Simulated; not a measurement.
BiSb (space group P6_3mc, No. 186). Coordinates: the input geometry of an electronic-structure calculation (not necessarily at equilibrium); the starting structure was generated, so it need not be a known form of this composition.

```
Sb Bi
1.0
     5.35984    0.00000    0.00000
    -2.67992    4.64176    0.00000
     0.00000    0.00000    6.87259
Sb Bi
2 2
Direct
  0.33333 0.66667 0.97053
  0.66667 0.33333 0.47053
  0.33333 0.66667 0.40547
  0.66667 0.33333 0.90547
```

Describe the stacking along c, with columns A (0, 0), B (1/3, 2/3), C (2/3, 1/3) of the hexagonal mesh.

Bi(B) – Sb(C) – Bi(C) – Sb(B) (four layers in 6.87 Å).

Sb layers alone: CB, the hexagonal close-packed type.

Bi: two tetrahedral sites, counted in one hexagonal cell.

Polytype symbol 2H, the symbol of a tetrahedral polytype (number of double layers in the repeat and lattice).

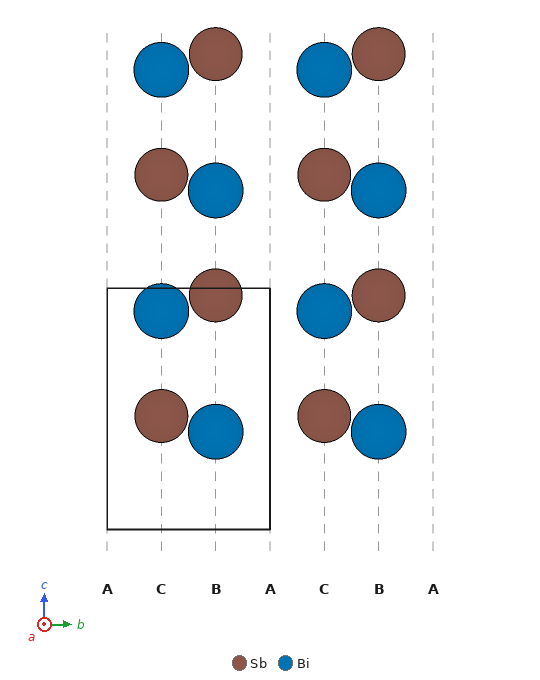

Projection along an edge of the hexagonal mesh, stacking direction c upwards. The dashed lines mark the three columns A (0, 0), B (1/3, 2/3) and C (2/3, 1/3). The sequence starts with the first layer at or above the cell's origin.

The run behind this (4 atoms in its input) took 4.7 min (wall time) on one thread (processor not recorded). The program was a development build.
